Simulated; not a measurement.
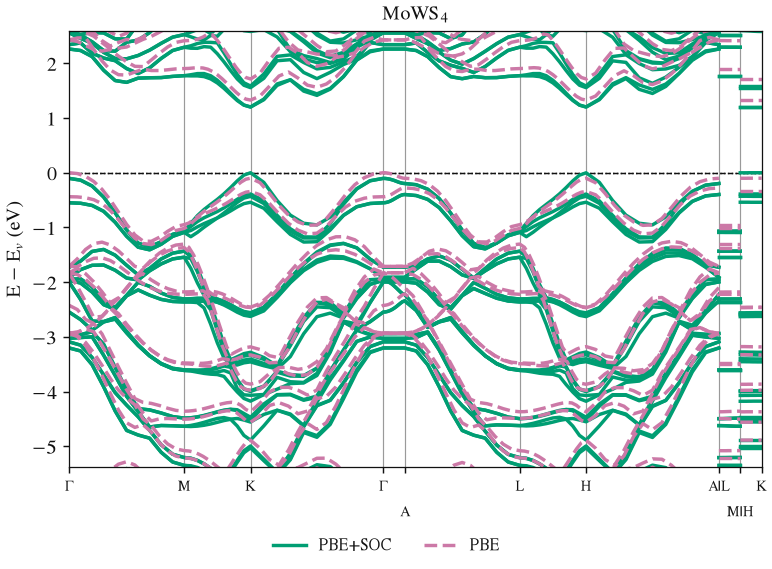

Band structures of MoWS$_{4}$, space group P-6m2 (No. 187), 6 atoms in the cell, by two methods on the same cell. Each is counted from its own valence-band top.

> What changes from one method to the other?

PBE+SOC gives a gap of 1.20 eV along the path and PBE gives a gap of 1.33 eV along the path.

Settings. PBE+SOC: DFT PBE, spin-orbit coupling, plane waves, PAW, 12×12×2 k mesh, 420 eV cutoff, Gaussian smearing of 0.02 eV. PBE: DFT PBE, scalar-relativistic, plane waves, PAW, no spin polarisation, 12×12×2 k mesh, 420 eV cutoff, Gaussian smearing of 0.02 eV.

The structure is an invented one, so it need not be a known or stable phase.

Cost: of two timed runs behind this (inputs of 6 atoms), the shorter took 70 s of wall time and the longer 1.8 min, on one thread of Intel Xeon 6975P-C (Granite Rapids). The hosts were shared, and the program was a development build.
